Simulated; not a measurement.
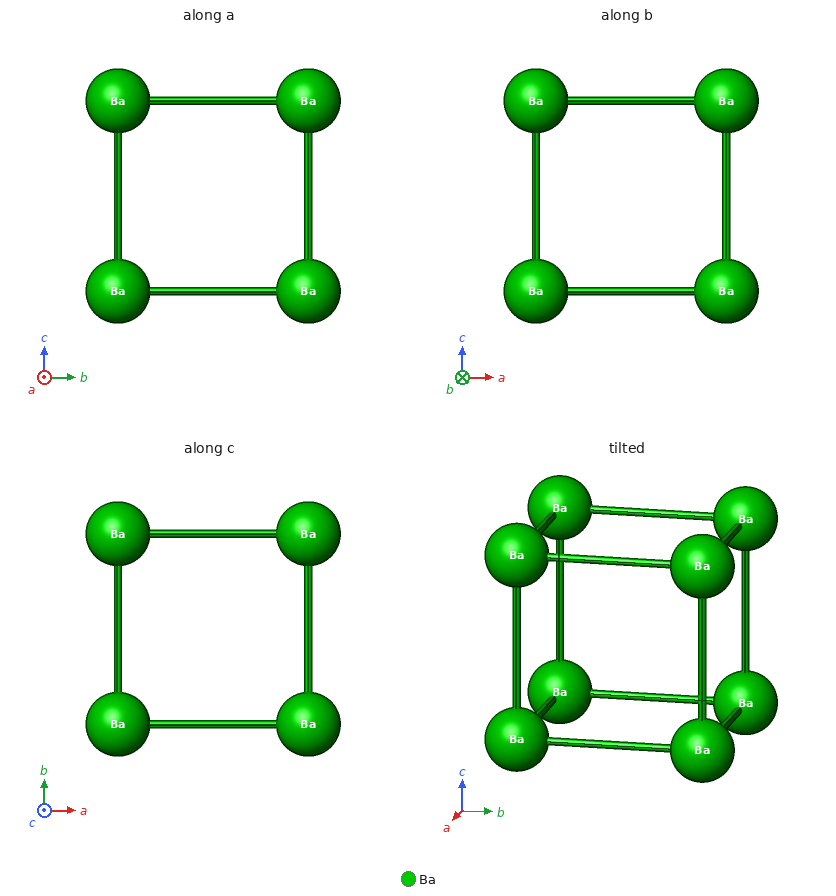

This ball-and-stick model is shown along the a axis, along the b axis, along the c axis and slightly off an axis. The wireframe shows the conventional unit cell.

Lattice parameters: a = 3.883 Å, b = 3.883 Å, c = 3.883 Å, α = 90.00°, β = 90.00°, γ = 90.00°. Put a along x and b in the xy plane.

Question: Transcribe the picture into a POSCAR file.

Answer:
```
Ba
1.0
     3.883    0.000    0.000
     0.000    3.883    0.000
     0.000    0.000    3.883
Ba
1
Direct
  0.0000 0.0000 0.0000
```

Origin of the cell: a structure type filled with this element by a generator (whether the element takes this form wasn't checked). The cell was then strained or its atoms displaced on purpose. It was run through an electronic-structure code as a DFT input.

The run behind this took 5.7 s of wall time on one thread of Arm Neoverse V1, with a peak memory of 0.36 GiB. The host was shared, so the time is rough. The program was a development build.
